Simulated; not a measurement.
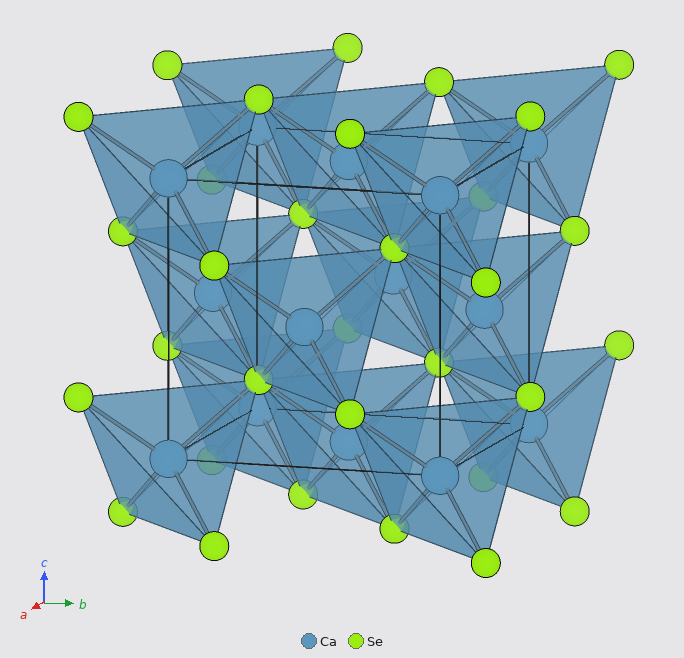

Polyhedral drawing of the structure, looking slightly off an axis. The outline marks the conventional unit cell. Some neighbours outside the box are added.

CaSe, space group F-43m (No. 216), a = 6.56 Å, b = 6.56 Å, c = 6.56 Å, α = 90.00°, β = 90.00°, γ = 90.00°.

The numbers come from DFT r2SCAN, scalar-relativistic, plane waves, PAW, using a kinetic-energy cutoff of 500 eV, k-points about 0.28 Å⁻¹ apart, Gaussian smearing of 0.05 eV, no spin polarisation.

Predict the gap.

An insulator at this level, with a gap of 3.70 eV on the k-mesh (the true edges may lie between mesh points, so the gap can be somewhat smaller).

Would the cell expand or shrink if it could?

The computed pressure is 0.0 GPa, close to zero.

Provenance: a structure type filled with these elements by a generator (whether the compound takes this form wasn't checked). The cell was then set to another volume. An electronic-structure calculation with the program was run on it.

Cost: the r2SCAN single point behind this (2 atoms in its input) needed 3.1 s of wall time on 2 threads of Arm Neoverse V1, with a peak memory of 0.51 GiB. The host was shared, and the program was a development build.
